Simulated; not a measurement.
# Energy of Pt along an even scaling of the cell

System: Pt (Im-3m, 1 atom in the cell).
Method: DFT, revPBE, plane waves (420 eV) with PAW, scalar-relativistic, no spin polarisation.

The 5 runs differ only in the geometry, by an even scaling of the cell at fixed fractional positions.

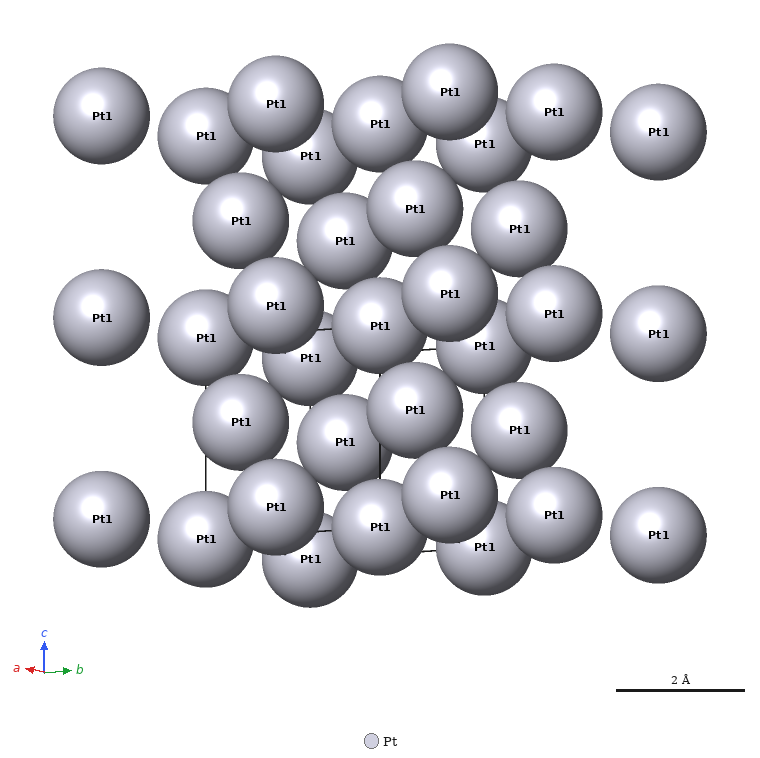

Figure 1. The structure of run 3 (spheres-only view of the cell 2 times as large as that of the calculation, set on its symmetry axes, repeated 2 × 2 × 2, seen at an oblique angle; atoms are numbered from 1 in the order of the input).

**Input of run 3**
```yaml
crystal:
  lattice:
    - [-1.5890812009, 1.5890812009, 1.5890812009]
    - [1.5890812009, -1.5890812009, 1.5890812009]
    - [1.5890812009, 1.5890812009, -1.5890812009]
  atoms:
    - { symbol: Pt, position: [0.0, 0.0, 0.0] }
hamiltonian:
  xc: revpbe
  pseudopotentials:
    kind: paw
    paw:
      Pt: "pseudopotentials/Pt.paw"
basis:
  ecutwfc: 420
  fft_grid_basis: typed
kpoints:
  mp_grid: { grid: [16, 16, 16], shift: [0, 0, 0] }
magnetization:
  spin_polarized: false
scf:
  occupations: { method: fermi_dirac, width: 0.1 }
  lower_state_search: "off"
output:
  stress: true
```

Command:
```bash
dft run input.yaml --threads 2 --pin off --max-ram 5120MiB --backend cpu --events-out ev --progress --plain --runs-dir out
```

Run 2 differs from it as follows:
```diff
-    - [-1.5890812009, 1.5890812009, 1.5890812009]
-    - [1.5890812009, -1.5890812009, 1.5890812009]
-    - [1.5890812009, 1.5890812009, -1.5890812009]
+    - [-1.5455226199, 1.5455226199, 1.5455226199]
+    - [1.5455226199, -1.5455226199, 1.5455226199]
+    - [1.5455226199, 1.5455226199, -1.5455226199]
```

**Results, with one run withheld**

| run | volume per atom (Å³) | free energy per atom, from the lowest run given (meV) | pressure (GPa) |
| --- | --- | --- | --- |
| 1 | 14.125 | 213.25 | 40.58 |
| 2 | 14.767 | ? | ? |
| 3 | 16.051 | 0.00 | 0.03 |
| 4 | 16.693 | 16.39 | −7.86 |
| 5 | 17.977 | 125.84 | −18.48 |

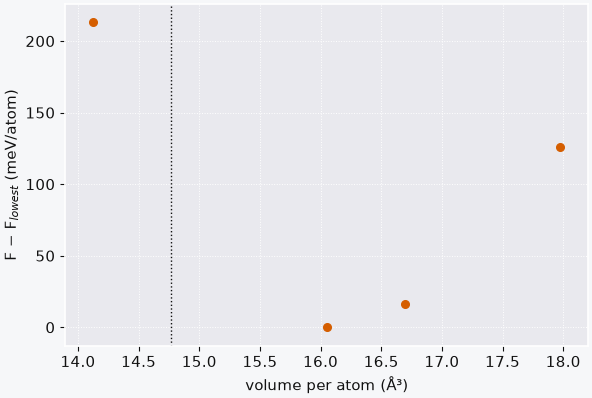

Figure 2. Free energy per atom of the runs given; the dotted line marks run 2.

Estimate the energy of run 2 from the others.

A quadratic polynomial in V^(−2/3) (the Birch–Murnaghan form), fitted to the 4 runs given, misses them by at most 1.52 meV per atom. With x = V^(−2/3) − 0.15678 Å⁻², it reads F = 1.1079 + 35.939 x + 1.0262e+06 x² (meV per atom). At run 2 it gives 91.33 meV per atom, and the run itself gives 86.30. The slope of the fit gives a pressure −dF/dV of 23.13 GPa there, and the run prints 23.50 GPa. The two needn't agree exactly: the fit is approximate, and the printed stress carries an error of its own. The fit has its minimum at 16.112 Å³ per atom, where V d²F/dV² gives 223 GPa: the bulk modulus at this level, since symmetry fixes the shape and the positions.

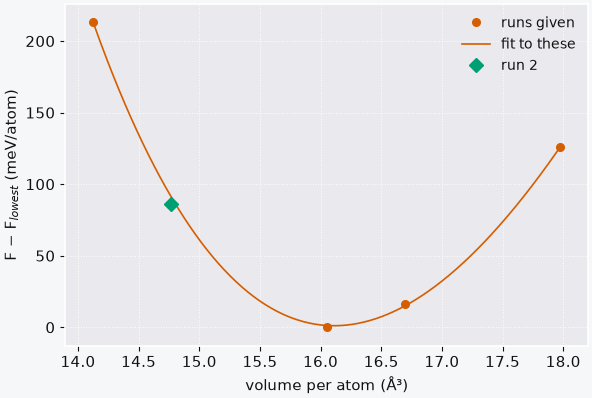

Figure 3. The fit and the withheld run.

**Output, shortened to warnings, some set-up lines, iterations and results (run 2)**
```
Basis set: ecut = 420 eV, 321 PW (Γ)
Symmetry: 48 space group operations
k-points: 145 of 4096
Initial density: superposition of atomic densities (neutral atoms: chi_scale 0, normalization atom), corrected by the library's trained network
[...]
SCF iter   1: F=—  HF=-12532.653963 eV  |F-HF|=—  |Δ(HF+E_count)|=         —  Δρ=4.68e-3  dr2=1.92e-3  ethr=1.77e-3  ⟨swp⟩=5.0  Hψ=10353  notcnv=0
SCF iter   2: F=—  HF=-12532.653976 eV  |F-HF|=—  |Δ(HF+E_count)|=   1.24e-5  Δρ=1.90e-3  dr2=1.65e-4  ethr=1.07e-5  ⟨swp⟩=2.3  Hψ=3822  notcnv=0
SCF iter   3: F=—  HF=-12532.654094 eV  |F-HF|=—  |Δ(HF+E_count)|=   1.18e-4  Δρ=1.05e-3  dr2=3.09e-5  ethr=9.14e-7  ⟨swp⟩=2.6  Hψ=2869  notcnv=0
SCF iter   4: F=—  HF=-12532.654177 eV  |F-HF|=—  |Δ(HF+E_count)|=   8.27e-5  Δρ=8.25e-5  dr2=2.42e-7  ethr=1.72e-7  ⟨swp⟩=2.1  Hψ=2633  notcnv=0
SCF iter   5: F=-12532.654177 eV  HF=-12532.654177 eV  |F-HF|=8.66e-10  |Δ(HF+E_count)|=   5.15e-7  Δρ=1.10e-5  dr2=6.76e-9  ethr=1.35e-9  ⟨swp⟩=2.6  Hψ=3063  notcnv=0
SCF iter   6: F=-12532.654177 eV  HF=-12532.654177 eV  |F-HF|=1.91e-10  |Δ(HF+E_count)|=   1.10e-9  Δρ=1.72e-6  dr2=2.62e-10  ethr=3.75e-11  ⟨swp⟩=1.9  Hψ=5745  notcnv=0
SCF 1 converged in 6 iterations: F = -12532.654177 eV  dr2 = 2.62e-10
SCF converged after 6 iterations
Free energy (F): -12532.654177 eV
Harris-Foulkes:  -12532.654177 eV  (|F-HF|=1.91e-10)
Internal energy: -12532.618180 eV  (E = F + TS)
E sigma→0 (E₀):  -12532.636179 eV
Entropy (-TS):   -0.035997 eV (-35.997 meV/atom)
Fermi energy:    23.919036 eV
--- Per-component energies (eV) ---
  E_band       = -116.332562
  E_kinetic    = 640.076082
  E_local      = -1434.389673  (includes V_loc(G=0)·N_el)
  E_nonlocal   = 199.659819
  E_hartree    = 535.283342
  E_xc         = -262.766436
  E_vxc        = -303.892310  (∫ρ·V_xc dr)
  E_paw        = -9464.006576  (= ΣΔE_a)
  E_vpaw       = -288.354067  (= ΣTr[D̂ρ^β])
  E_aug_tail   = 0.000198  (compensation charges beyond the density's cutoff)
  E_ewald      = -2746.447924
  E_core_change = -0.027013  (= ΣΔE_core)
  E_smearing   = -0.035997  (= −TS)
  E_closure    = 0.000000  (closes the sum)
  Σ components = -12532.654177   (vs F -12532.654177, Δ=0.00e0)
--- Stress (GPa, compression-positive) ---
       23.502296       0.000000       0.000000
        0.000000      23.502296      -0.000000
       -0.000000       0.000000      23.502296
  P = ⅓ Tr σ = 23.5023 GPa (235.023 kbar)
```

Notes: Spin–orbit coupling is left out, which matters for Pt.

Time and hardware: 5 timed runs behind this (revPBE equation of state) took 1.2 to 1.8 s of wall time each (median 1.3 s), on 2 threads of Intel Xeon Platinum 8259CL (Skylake/Cascade Lake). The hosts were shared, so the times are rough. The program was a development build.
